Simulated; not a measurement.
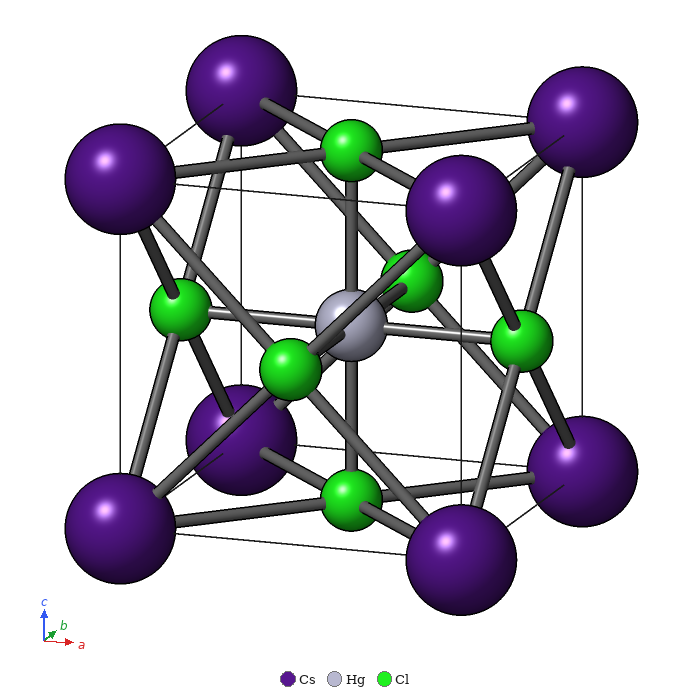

Shown here is a ball-and-stick view of the crystal, taken slightly off an axis. The box is the simulation cell; atoms on or close to its faces, edges and corners are drawn wherever they repeat.

```yaml
crystal:
  lattice:
    - [5.52742, 0.00000, 0.00000]
    - [0.00000, 5.52742, 0.00000]
    - [0.00000, 0.00000, 5.52742]
  atoms:
    - { symbol: Cs, position: [0.00000, 0.00000, 0.00000] }
    - { symbol: Hg, position: [0.50000, 0.50000, 0.50000] }
    - { symbol: Cl, position: [0.00000, 0.50000, 0.50000] }
    - { symbol: Cl, position: [0.50000, 0.00000, 0.50000] }
    - { symbol: Cl, position: [0.50000, 0.50000, 0.00000] }
```

Run with DFT, PAW plane waves, r2SCAN and these settings: a basis cut at 500 eV, k-grid 5×5×5, cold smearing of 0.01 eV, no spin polarisation.

Q: What net charge does each kind of atom have (Bader)?

A: Cs +0.91 e; Hg +0.96 e; Cl -0.62 e.

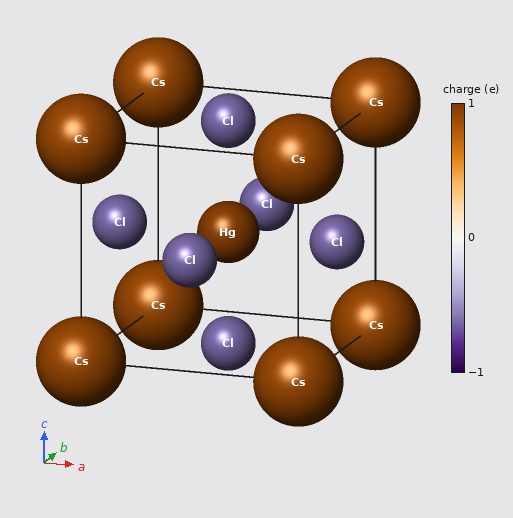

The atoms coloured by those charges.

Note that this is a generated cell, made by putting these elements into a known structure type (the compound may or may not exist in this form), and that it hasn't been relaxed. It was run through an electronic-structure code as a DFT input.

The run behind this (5 atoms in its input) took 53 s of wall time on one thread (processor not recorded). The program was a development build.
